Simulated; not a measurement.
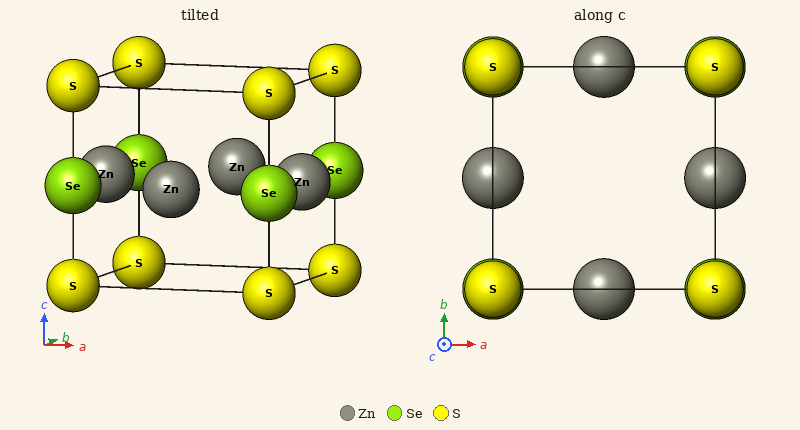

A spheres-only rendering, viewed slightly off an axis and along the c axis. The conventional unit cell is outlined; an atom on or near a face, edge or corner is repeated at each equivalent position. Cell: a = 5.15 Å, b = 5.15 Å, c = 5.02 Å, α = 90.00°, β = 90.00°, γ = 90.00°.

The structure comes from a random cell made by a generator, so it need not be a real form of the compound. Earlier steps of the study, as a rule a relaxation of our own, may have changed the cell and positions, so they can lie some per cent off the listed ones. A calculation with the program used it as input.

**What is this?**

The structure is one of Zn₂SeS. The lattice is primitive tetragonal and the space group P4/mmm (No. 123). With Z = 1, the cell contains 2 Zn, 1 Se, 1 S.

Setup: unnamed code, DFT PBE, scalar-relativistic, plane waves, PAW; a kinetic-energy cutoff of 420 eV, k-points on a 10×10×10 grid, Gaussian smearing of 0.1 eV, no spin polarisation.

**Is it conducting or gapped at this level?**

No gap: in this calculation bands cross the Fermi level.

**What charge does Bader's analysis assign to each element?**

Zn +0.44 e; Se -0.23 e; S -0.65 e.

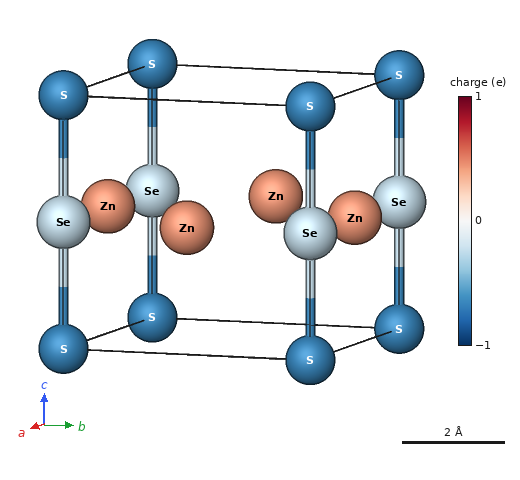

The atoms coloured by those charges. The run's cell of 4 atoms is drawn.

**Has the structure come to rest?**

Yes. All forces vanish to within 0.01 eV/Å. The pressure is 0.0 GPa, close to zero.

The PBE single point behind this (4 atoms in its input) took 86 s on one thread of Intel Xeon Platinum 8488C (Sapphire Rapids), with a peak memory of 0.85 GiB. Command: `dft run input.yaml --threads 1 --pin off --max-ram 2560MiB --backend cpu --events-out ev --progress --plain --runs-dir out`. The host was shared, so the time is rough. The program was a development build.
